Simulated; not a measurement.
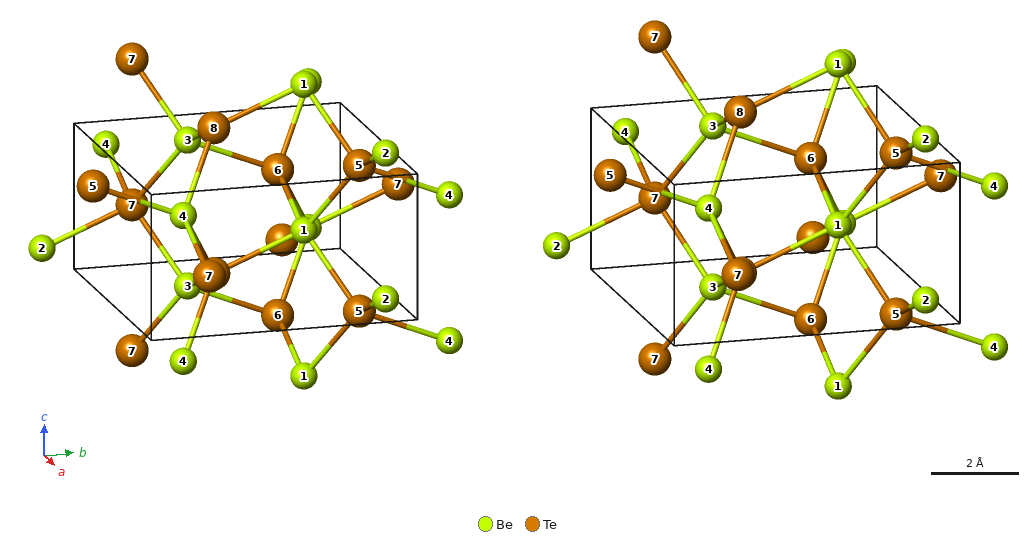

Two geometries of crystalline BeTe (a generated structure, set up in P4_12_12) (coarse preliminary run), drawn at one scale. One is the start of a relaxation, the other its converged end. A ball-and-stick model of the cell of the calculation, seen slightly off an axis.

Theory: DFT PBE, scalar-relativistic, plane waves, PAW. Settings: plane-wave cutoff 420 eV; k-point mesh 4 × 4 × 6; occupations gaussian; smearing width 0.1 eV; no spin polarisation; cell and atoms relaxed; force threshold 0.04 eV/Å; at most 70 steps.

Which of the two is the end point?

The right one is the relaxed one. After 3 accepted moves (5 points after the start) the energy has fallen by 2.355 eV per cell of the calculation. Largest force component: 0.25 eV/Å at the start, 0.024 eV/Å at the end. The pressure goes from 22.61 to 0.06 GPa. The line search rejected the trial step at point 3 of the run, counted from 0. The SCF was repeated once at an unchanged geometry on a basis and grid sized afresh for the cell, which shifted the energy by 11.2 meV per cell of the calculation at most. The largest moves relative to the cell, 0.037 Å, are those of Te5, Te6, Te7 and Te8. Te7 goes along [1 1 0]. By element the largest moves are Te 0.037 Å, Be 0.007 Å. Cell: a = b 6.389 → 6.864 Å (+7.4 %), c 3.488 → 3.854 Å (+10.5 %). Volume +27.5 %. Some distances before and after: Te5–Te5 3.488 → 3.854 Å, Te5–Te7 3.521 → 3.873 Å, Be1–Te6 2.332 → 2.544 Å, Be1–Te5 2.274 → 2.457 Å. Among the angles between lasting bonds that change: Te6–Be2–Te6 100.2° → 103.3°, Be2–Te6–Be2 100.2° → 103.3°. The space group stays P4_12_12 (No. 92). The run took 45 s on 1 thread of Intel(R) Xeon(R) 6975P-C (Granite Rapids), with other jobs on the host, peak memory 0.51 GiB.
